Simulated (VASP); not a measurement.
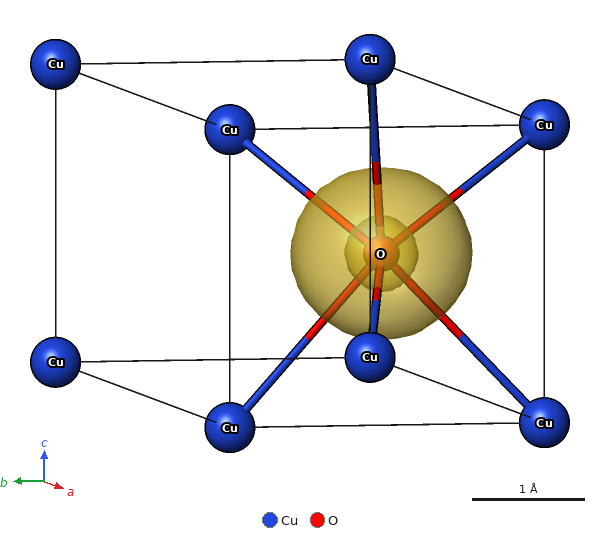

The picture shows: CuO. Isosurface of the electron localisation function at 0.7 (yellow), seen at an oblique angle. Only the valence region is drawn (cores and ρ < 0.01 e/Å³ removed). Sticks mark near contacts.

Space group P-6m2; a generated structure, not necessarily the stable one; built by placing these elements on a known structure type.

Method: VASP 6.6.1, Kohn-Sham DFT of a periodic cell, PBE, VASP PAW PBE potentials, recommended.

**Identify the bonds, lone pairs and shells in this picture.**

At this value the surface marks out one region wrapped around O (its valence shell), counted in one cell of 2 atoms. Regions shared between cells count once. Profiles from the grid: Cu–O (2.14 Å): the ELF peaks at about 0.85 in the valence shell of O, 0.6 Å from its nucleus, and is about 0.15 at the midpoint; no localised pair shows between them.

The VASP run behind this (2 atoms in its input) took 11 s of wall time on one MPI rank of Intel Xeon 6975P-C (Granite Rapids). Launch command: `mpirun -np 1 vasp_std > vasp.out`. The host was shared, so the time is rough.
